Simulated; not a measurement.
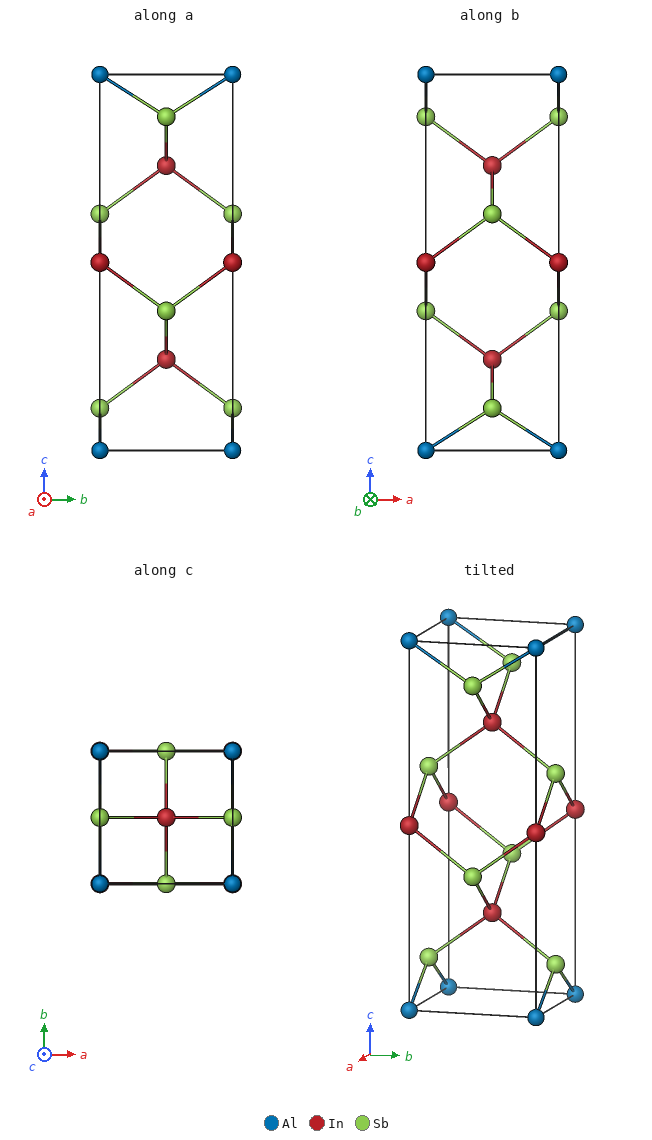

The image is a ball-and-stick drawing of a crystal, viewed along the a axis, along the b axis, along the c axis and slightly off an axis. The edges of the conventional unit cell are marked.

Lattice parameters: a = 4.6140 Å, b = 4.6140 Å, c = 13.0737 Å, α = 90.000°, β = 90.000°, γ = 90.000°.

Put the structure into a CIF with its space group and independent sites, with free fractional coordinates to two decimals.

Answer.
```cif
data_structure
_symmetry_space_group_name_H-M 'P -4 m 2'
_symmetry_Int_Tables_number 115
_cell_length_a 4.6140
_cell_length_b 4.6140
_cell_length_c 13.0737
_cell_angle_alpha 90.000
_cell_angle_beta 90.000
_cell_angle_gamma 90.000
_cell_volume 278.32
loop_
_atom_site_label
_atom_site_type_symbol
_atom_site_symmetry_multiplicity
_atom_site_Wyckoff_symbol
_atom_site_fract_x
_atom_site_fract_y
_atom_site_fract_z
_atom_site_occupancy
Al1 Al 1 a 0.00 0.00 0.00 1
In1 In 2 f 0.50 0.50 0.76 1
In2 In 1 d 0.00 0.00 0.50 1
Sb1 Sb 2 g 0.00 0.50 0.89 1
Sb2 Sb 2 g 0.00 0.50 0.37 1
```

The initial geometry was a structure type filled with these elements by a generator (whether the compound takes this form wasn't checked). The final geometry of a relaxation with DFT PBE, scalar-relativistic, plane waves, PAW is shown.

Time and hardware: the PBE cell relaxation behind this (8 atoms in its input) took 3.2 min of wall time on one thread of Intel Xeon 6975P-C (Granite Rapids), with a peak memory of 0.86 GiB. The command was `dft run input.yaml --threads 1 --pin off --max-ram 2560MiB --backend cpu --events-out ev --progress --plain --runs-dir out`. The host was shared with other jobs. The program was a development build.
